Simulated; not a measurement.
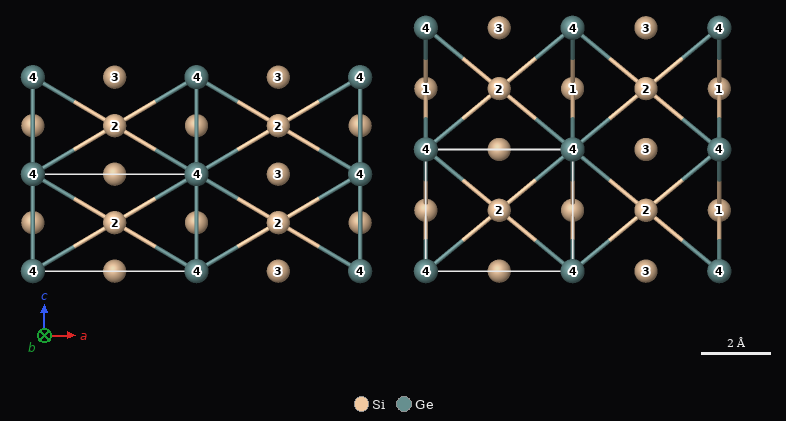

Two geometries of a crystal of Si3Ge (a generated structure, set up in P4/mmm), drawn at one scale. One is the start of a relaxation, the other its converged end. Style: ball-and-stick. Shown: the cell of the calculation, repeated 2 × 1 × 2 with one cell outlined, along the b axis.

The calculation used DFT PBE, scalar-relativistic, plane waves, PAW. Set-up: plane-wave cutoff 420 eV; k-point mesh 12 × 12 × 14; occupations gaussian; smearing width 0.1 eV; no spin polarisation; cell and atoms relaxed; force threshold 0.01 eV/Å; at most 80 steps.

> Which one is relaxed?

The left one is the relaxed one. The atoms keep their places relative to the cell (all moves are under 0.005 Å). The volume changes by −0.9 %, with a = b 4.256 → 4.746 Å (+11.5 %), c 3.529 → 2.812 Å (−20.3 %). Near-neighbour distances that change, for instance: Si1–Si1 3.529 → 2.812 Å, Ge4–Ge4 3.529 → 2.812 Å, Si1–Si2 3.009 → 3.356 Å, Si1–Ge4 2.764 → 2.758 Å. Among the angles between lasting bonds that change: Ge4–Si1–Ge4 100.7° → 118.7°, Ge4–Si1–Ge4 79.3° → 61.3°. The space group stays P4/mmm (No. 123). After 10 accepted moves (13 points after the start) the energy has fallen by 25.7 meV per atom. All forces vanish by symmetry, so only the cell relaxes. The pressure goes from −0.31 to 0.02 GPa. The line search rejected the trial step at point 8 of the run, counted from 0. The SCF was repeated twice at an unchanged geometry on a basis and grid sized afresh for the cell, which shifted the energy by 1.9 meV per atom at most. Cost: 4.4 min on 1 thread of Arm Neoverse V1 (shared host), peak memory 0.52 GiB.
